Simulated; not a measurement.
Geometry relaxation of WSe$_{2}$ (part 2 of 2)

Continued. System: WSe$_{2}$ (6 atoms in the cell). Method: DFT, PBEsol, plane waves, PAW, no spin polarisation; cutoff 420 eV, 4×4×6 k-mesh, Fermi–Dirac smearing of 0.03 eV. The structure was built on a prototype by a generator.

```
basis re-selected at this cell: Δ(F+E_penalty+E_count) = +8.033e-5 eV, ΔP = -0.005 GPa vs the last step (what re-selecting the basis moved, of the pressure what is left beyond the Pulay correction that the steps carried, after the strain that the cell walked since its last selection, with what the two solves' SCF thresholds leave and, on support functions, any second-order correction that the steps lacked; it is no measure of the basis error at this ecutwfc). The dense FFT grid was sized anew with the basis: this SCF ran on 45×45×24 points, the steps before it on 40×40×27, so part of this shift can come from that change (see relax.cell in the input reference). This SCF's stress stands 2.09e-2 GPa from its target on what of the cell is left free (relax.cell.stress_tol is 5.00e-2 GPa) and its largest allowed force component is 6.43e-4 eV/Å (relax.f_tol is 1.00e-2 eV/Å): within both
SCF converged after 7 iterations
Free energy (F): -42210.596562 eV
Harris-Foulkes:  -42210.596562 eV  (|F-HF|=7.28e-12)
Internal energy: -42210.590322 eV  (E = F + TS)
E sigma→0 (E₀):  -42210.593442 eV
Entropy (-TS):   -0.006240 eV (-1.040 meV/atom)
Fermi energy:    12.523466 eV
--- Per-component energies (eV) ---
  E_band       = -1752.582845
  E_kinetic    = 1380.004905
  E_local      = -11223.687105  (includes V_loc(G=0)·N_el)
  E_nonlocal   = -2360.904147
  E_hartree    = 5354.507966
  E_xc         = -943.959329
  E_vxc        = -870.162716  (∫ρ·V_xc dr)
  E_paw        = -24345.976360  (= ΣΔE_a)
  E_vpaw       = 613.152642  (= ΣTr[D̂ρ^β])
  E_aug_tail   = -0.002530  (compensation charges beyond the density's cutoff)
  E_ewald      = -10075.051108
  E_core_change = 4.477386  (= ΣΔE_core)
  E_smearing   = -0.006240  (= −TS)
  E_closure    = -0.000000  (closes the sum)
  Σ components = -42210.596562   (vs F -42210.596562, Δ=0.00e0)
--- Forces (eV/Å), atoms counted from 1 ---
  atom   1  W      0.00000000     0.00000000     0.00000000
  atom   2  W      0.00000000     0.00000000     0.00000000
  atom   3  Se     0.00064271     0.00064271     0.00000000
  atom   4  Se    -0.00064271     0.00064271     0.00000000
  atom   5  Se    -0.00064271    -0.00064271     0.00000000
  atom   6  Se     0.00064271    -0.00064271     0.00000000
  max |Σ_I F_I| component: 8.67e-19 eV/Å
--- Stress (GPa, compression-positive) ---
        0.020877       0.000000       0.000000
        0.000000       0.020877       0.000000
        0.000000       0.000000       0.000498
  P = ⅓ Tr σ = 0.0141 GPa (0.141 kbar)
--- Band table (eV; the first three rows and the last of 24) ---
  k-point 0: bands = ["-62.0357", "-62.0357", "-35.7114", "-35.7098", "-35.7098", "-35.7087", "-35.7084", "-35.7084", "-35.7084", "-35.7081", "-35.6792", "-35.6781", "-35.6781", "-35.6766", "-35.6766", "-35.6763", "-35.6758", "-35.6756", "-35.6745", "-35.6737", "-35.6737", "-35.6729", "-26.3446", "-26.3446", "-26.3069", "-26.3069", "-26.2480", "-26.2431", "-2.8250", "-1.0878", "-1.0267", "-1.0267", "4.4396", "6.3401", "6.5248", "8.0673", "8.0673", "9.0505", "9.0505", "10.1513", "10.3242", "11.0178", "11.0842", "11.7233", "11.7233", "12.2637", "12.2637", "12.7798", "13.0333", "14.1788", "14.5469", "16.2085", "17.0628", "17.0628", "17.4672", "18.1069"]
  k-point 1: bands = ["-62.0345", "-62.0345", "-35.7111", "-35.7093", "-35.7093", "-35.7092", "-35.7092", "-35.7086", "-35.7079", "-35.7079", "-35.6790", "-35.6780", "-35.6780", "-35.6765", "-35.6759", "-35.6759", "-35.6754", "-35.6753", "-35.6747", "-35.6740", "-35.6740", "-35.6733", "-26.3412", "-26.3412", "-26.2999", "-26.2999", "-26.2873", "-26.2831", "-2.5141", "-0.9636", "-0.9636", "-0.8985", "4.8633", "6.6650", "6.7981", "7.5215", "7.5215", "8.7104", "9.3140", "9.3140", "9.9436", "10.6117", "10.6117", "11.2254", "11.5646", "11.9086", "12.4950", "13.0111", "13.0111", "14.4035", "14.7402", "16.1592", "16.1592", "16.4501", "18.4535", "18.7940"]
  k-point 2: bands = ["-62.0321", "-62.0321", "-35.7107", "-35.7107", "-35.7101", "-35.7084", "-35.7084", "-35.7082", "-35.7075", "-35.7071", "-35.6785", "-35.6779", "-35.6779", "-35.6770", "-35.6748", "-35.6747", "-35.6747", "-35.6745", "-35.6745", "-35.6742", "-35.6742", "-35.6740", "-26.3648", "-26.3624", "-26.3346", "-26.3346", "-26.2859", "-26.2859", "-1.7052", "-0.8376", "-0.8376", "-0.5912", "5.8978", "6.9505", "7.0633", "7.0633", "7.1386", "7.6139", "8.0946", "8.7798", "8.7798", "9.7311", "9.7311", "10.7911", "12.1126", "12.6932", "12.8222", "13.4900", "13.4900", "13.8876", "14.9398", "16.1403", "16.4394", "16.4394", "16.7605", "19.9986"]
  k-point 23: bands = ["-62.0309", "-62.0309", "-35.7116", "-35.7116", "-35.7088", "-35.7088", "-35.7080", "-35.7080", "-35.7071", "-35.7071", "-35.6782", "-35.6782", "-35.6777", "-35.6777", "-35.6748", "-35.6748", "-35.6742", "-35.6742", "-35.6740", "-35.6740", "-35.6737", "-35.6737", "-26.4024", "-26.4024", "-26.3313", "-26.3313", "-26.2789", "-26.2789", "-0.8437", "-0.8437", "-0.7262", "-0.7262", "5.7402", "5.7402", "6.5456", "6.5456", "7.9051", "7.9051", "7.9203", "7.9203", "9.9739", "9.9739", "10.8528", "10.8528", "12.4120", "12.4120", "12.6645", "12.6645", "14.2241", "14.2241", "15.7444", "15.7444", "16.0329", "16.0329", "17.0207", "17.0207"]
--- Relaxed structure (6 steps of the walk, 5 accepted, 1 SCFs on fresh bases) ---
  F+E_penalty+E_count = -42210.59656195 eV   max|allowed force component| = 6.427e-4 eV/Å   (the final SCF, on the basis selected at the relaxed cell)
  cell:  # Å, volume = 125.0085 Å³
    - [6.144533026015094, -1.1013274159715193e-34, 0.0]
    - [-1.1013274159715193e-34, 6.144533026015094, 0.0]
    - [0.0, 0.0, 3.311018778496334]
  atoms:
    - { symbol: W, position: [0.5, 0.5, 0.5] }
    - { symbol: W, position: [2.9855792621108033e-19, 1.2439913592128652e-20, 0.0] }
    - { symbol: Se, position: [0.7160354518139268, 0.7160354518139268, 0.0] }
    - { symbol: Se, position: [0.7839645481860731, 0.21603545181392664, 0.5] }
    - { symbol: Se, position: [0.2839645481860733, 0.2839645481860733, 0.0] }
    - { symbol: Se, position: [0.21603545181392664, 0.7839645481860731, 0.5] }
```

**File rho_z.tsv**
```
# z_ang	rho[e/angstrom^3]
# format = dft-planar-average/11
# lattice	6.144533026	-0.000000000	0.000000000
# lattice	-0.000000000	6.144533026	0.000000000
# lattice	0.000000000	0.000000000	3.311018778
# sites	6
# site	74	3.072266513	3.072266513	1.655509389
# site	74	0.000000000	0.000000000	0.000000000
# site	34	4.399703481	4.399703481	0.000000000
# site	34	4.817096058	1.327436968	1.655509389
# site	34	1.744829545	1.744829545	0.000000000
# site	34	1.327436968	4.817096058	1.655509389
0.000000	1.340172e0
0.137959	1.205749e0
0.275918	9.117222e-1
0.413877	6.378883e-1
0.551836	4.583314e-1
0.689796	3.642134e-1
0.827755	3.354214e-1
0.965714	3.642134e-1
1.103673	4.583314e-1
1.241632	6.378883e-1
1.379591	9.117222e-1
1.517550	1.205749e0
1.655509	1.340172e0
1.793469	1.205749e0
1.931428	9.117222e-1
2.069387	6.378883e-1
2.207346	4.583314e-1
2.345305	3.642134e-1
2.483264	3.354214e-1
2.621223	3.642134e-1
2.759182	4.583314e-1
2.897141	6.378883e-1
3.035101	9.117222e-1
3.173060	1.205749e0
```

**File v_z.tsv**
```
# z_ang	v_es[eV]	v_tot[eV]
# format = dft-planar-average/11
# xc	pbesol
# density_cutoff_ev	1680
# datasets	W=:simpson_from_first_knot:soft:shift=-887417	Se=:simpson_from_first_knot:soft:shift=-935943
# lattice	6.144533026	-0.000000000	0.000000000
# lattice	-0.000000000	6.144533026	0.000000000
# lattice	0.000000000	0.000000000	3.311018778
# sites	6
# site	74	3.072266513	3.072266513	1.655509389
# site	74	0.000000000	0.000000000	0.000000000
# site	34	4.399703481	4.399703481	0.000000000
# site	34	4.817096058	1.327436968	1.655509389
# site	34	1.744829545	1.744829545	0.000000000
# site	34	1.327436968	4.817096058	1.655509389
0.000000	6.805847e0	-4.590032e0
0.137959	6.907624e0	-4.402387e0
0.275918	7.202854e0	-3.923166e0
0.413877	7.649250e0	-3.258026e0
0.551836	8.203806e0	-2.484100e0
0.689796	8.724480e0	-1.814219e0
0.827755	8.937060e0	-1.551180e0
0.965714	8.724480e0	-1.814219e0
1.103673	8.203806e0	-2.484100e0
1.241632	7.649250e0	-3.258026e0
1.379591	7.202854e0	-3.923166e0
1.517550	6.907624e0	-4.402387e0
1.655509	6.805847e0	-4.590032e0
1.793469	6.907624e0	-4.402387e0
1.931428	7.202854e0	-3.923166e0
2.069387	7.649250e0	-3.258026e0
2.207346	8.203806e0	-2.484100e0
2.345305	8.724480e0	-1.814219e0
2.483264	8.937060e0	-1.551180e0
2.621223	8.724480e0	-1.814219e0
2.759182	8.203806e0	-2.484100e0
2.897141	7.649250e0	-3.258026e0
3.035101	7.202854e0	-3.923166e0
3.173060	6.907624e0	-4.402387e0
```

**Trajectory as extended XYZ (Å, eV, eV/Å), 7 frames, from step=1 to step=7**
```
6
Lattice="5.8103 0.0000 0.0000 0.0000 5.8103 0.0000 0.0000 0.0000 3.8840" Properties=species:S:1:pos:R:3:forces:R:3 step=1 energy=-42209.74313 pressure_GPa=-1.67
W     2.9052    2.9052    1.9420    0.0000   0.0000   0.0000
W     0.0000    0.0000    0.0000    0.0000   0.0000   0.0000
Se    4.0415    4.0415    0.0000    0.2774   0.2774   0.0000
Se    4.6740    1.1363    1.9420   -0.2774   0.2774   0.0000
Se    1.7688    1.7688    0.0000   -0.2774  -0.2774   0.0000
Se    1.1363    4.6740    1.9420    0.2774  -0.2774   0.0000
6
Lattice="5.9090 0.0000 0.0000 0.0000 5.9090 0.0000 0.0000 0.0000 3.6920" Properties=species:S:1:pos:R:3:forces:R:3 step=2 energy=-42210.14711 pressure_GPa=-0.71
W     2.9545    2.9545    1.8460    0.0000   0.0000   0.0000
W     0.0000    0.0000    0.0000    0.0000   0.0000   0.0000
Se    4.1616    4.1616    0.0000    0.0888   0.0888   0.0000
Se    4.7018    1.2071    1.8460   -0.0888   0.0888   0.0000
Se    1.7473    1.7473    0.0000   -0.0888  -0.0888   0.0000
Se    1.2071    4.7018    1.8460    0.0888  -0.0888   0.0000
6
Lattice="6.0226 0.0000 0.0000 0.0000 6.0226 0.0000 0.0000 0.0000 3.5039" Properties=species:S:1:pos:R:3:forces:R:3 step=3 energy=-42210.45804 pressure_GPa=-0.47
W     3.0113    3.0113    1.7519    0.0000   0.0000   0.0000
W     0.0000    0.0000    0.0000    0.0000   0.0000   0.0000
Se    4.2785    4.2785    0.0000    0.0247   0.0247   0.0000
Se    4.7554    1.2672    1.7519   -0.0247   0.0247   0.0000
Se    1.7441    1.7441    0.0000   -0.0247  -0.0247   0.0000
Se    1.2672    4.7554    1.7519    0.0247  -0.0247   0.0000
6
Lattice="6.1301 0.0000 0.0000 0.0000 6.1301 0.0000 0.0000 0.0000 3.3132" Properties=species:S:1:pos:R:3:forces:R:3 step=4 energy=-42210.59457 pressure_GPa=0.71
W     3.0650    3.0650    1.6566    0.0000   0.0000   0.0000
W     0.0000    0.0000    0.0000    0.0000   0.0000   0.0000
Se    4.3858    4.3858    0.0000    0.0621   0.0621   0.0000
Se    4.8093    1.3208    1.6566   -0.0621   0.0621   0.0000
Se    1.7443    1.7443    0.0000   -0.0621  -0.0621   0.0000
Se    1.3208    4.8093    1.6566    0.0621  -0.0621   0.0000
6
Lattice="6.1767 0.0000 0.0000 0.0000 6.1767 0.0000 0.0000 0.0000 3.3111" Properties=species:S:1:pos:R:3:forces:R:3 step=5 energy=-42210.58457 pressure_GPa=-1.65 accepted=F
W     3.0884    3.0884    1.6556    0.0000   0.0000   0.0000
W     0.0000    0.0000    0.0000    0.0000   0.0000   0.0000
Se    4.4309    4.4309    0.0000   -0.1489  -0.1489   0.0000
Se    4.8341    1.3426    1.6556    0.1489  -0.1489   0.0000
Se    1.7458    1.7458    0.0000    0.1489   0.1489   0.0000
Se    1.3426    4.8341    1.6556   -0.1489   0.1489   0.0000
6
Lattice="6.1445 0.0000 0.0000 0.0000 6.1445 0.0000 0.0000 0.0000 3.3110" Properties=species:S:1:pos:R:3:forces:R:3 step=6 energy=-42210.59664 pressure_GPa=0.02
W     3.0723    3.0723    1.6555    0.0000   0.0000   0.0000
W     0.0000    0.0000    0.0000    0.0000   0.0000   0.0000
Se    4.3997    4.3997    0.0000    0.0007   0.0007   0.0000
Se    4.8171    1.3274    1.6555   -0.0007   0.0007   0.0000
Se    1.7448    1.7448    0.0000   -0.0007  -0.0007   0.0000
Se    1.3274    4.8171    1.6555    0.0007  -0.0007   0.0000
6
Lattice="6.1445 0.0000 0.0000 0.0000 6.1445 0.0000 0.0000 0.0000 3.3110" Properties=species:S:1:pos:R:3:forces:R:3 step=7 energy=-42210.59656 pressure_GPa=0.01
W     3.0723    3.0723    1.6555    0.0000   0.0000   0.0000
W     0.0000    0.0000    0.0000    0.0000   0.0000   0.0000
Se    4.3997    4.3997    0.0000    0.0006   0.0006   0.0000
Se    4.8171    1.3274    1.6555   -0.0006   0.0006   0.0000
Se    1.7448    1.7448    0.0000   -0.0006  -0.0006   0.0000
Se    1.3274    4.8171    1.6555    0.0006  -0.0006   0.0000
```

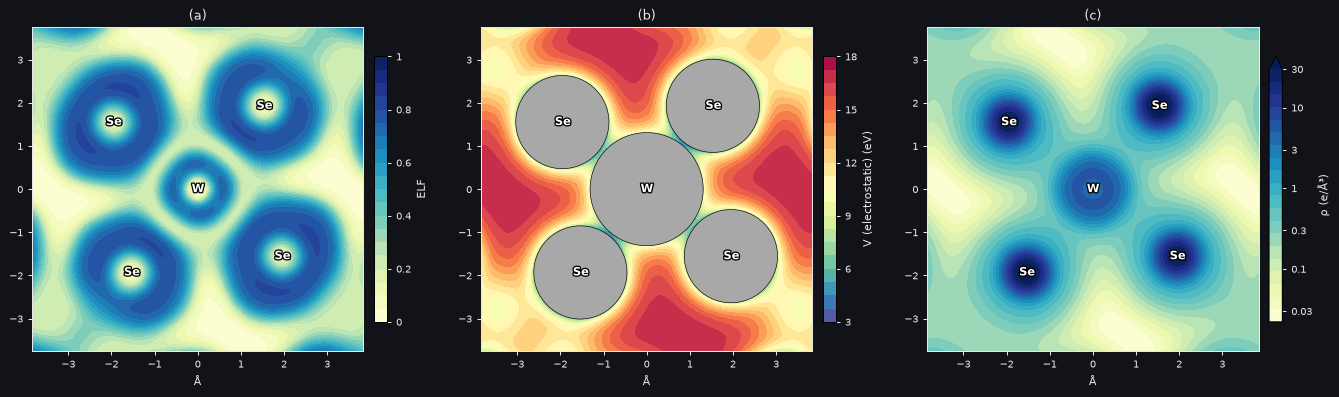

(a) ELF; (b) electrostatic potential energy of an electron; (c) valence pseudo-density on the (111) plane of the conventional cell. Grey discs, where drawn, cover atomic cores. The section cuts through W and Se sites. W–Se (2.47 Å): the density is about 0.56 e/Å³ at the midpoint; the ELF is about 0.40 at the midpoint. Away from the nuclei the density in this plane falls to 0.02 e/Å³ at its lowest. The strong features right at W lie inside the PAW spheres (semicore, d or f shells) and say nothing about bonding. Outside the cores the potential energy rises away from the atoms and is highest about 2.2 Å from the nearest atoms; outside the discs it spans about 13 eV, and its zero is arbitrary. In a PAW calculation such maps are meaningful between the atoms, not at the nuclei.

This output came from the following input.

**The input**
```yaml
crystal:
  lattice:
    - [5.81034139, 0.0, 0.0]
    - [0.0, 5.81034139, 0.0]
    - [0.0, 0.0, 3.88404067]
  atoms:
    - { symbol: W, position: [0.5, 0.5, 0.5] }
    - { symbol: W, position: [0.0, 0.0, 0.0] }
    - { symbol: Se, position: [0.695572, 0.695572, 0.0] }
    - { symbol: Se, position: [0.804428, 0.195572, 0.5] }
    - { symbol: Se, position: [0.304428, 0.304428, 0.0] }
    - { symbol: Se, position: [0.195572, 0.804428, 0.5] }
kpoints:
  mp_grid: { grid: [4, 4, 6] }
hamiltonian:
  xc: pbesol
scf:
  occupations: { method: fermi_dirac, width: 0.03 }
relax:
  f_tol: 0.01
  cell: {}
  max_steps: 120
output:
  write_density: true
  write_potential: true
  elf: true
  volumetric_format: npy
```

Launched with:
```bash
dft run input.yaml --threads 2 --pin off --max-ram 2211MiB --backend cpu --events-out ev --progress --plain --runs-dir out
```

**Results in brief**

- outcome: converged
- space group (tolerance 0.01 Å): P4₂/mnm (136)
- electrons treated: 92
- free energy: −42210.5966 eV
- Fermi energy: 12.523 eV
- band gap: none (metallic)
- pressure: 0.01 GPa
- final volume: 125.01 Å³
- largest force (length of the vector) at the end: 0.001 eV/Å
- final cell: a = 6.145 Å, b = 6.145 Å, c = 3.311 Å, α = 90.00°, β = 90.00°, γ = 90.00°
- hardware: 2 threads of AMD EPYC (Zen 3), 189 GiB of memory available, shared host
- wall time: 58 s (CPU time 1.8 min)
- peak memory: 0.55 GiB

**Remarks**

Spin–orbit coupling is left out, which matters for W.
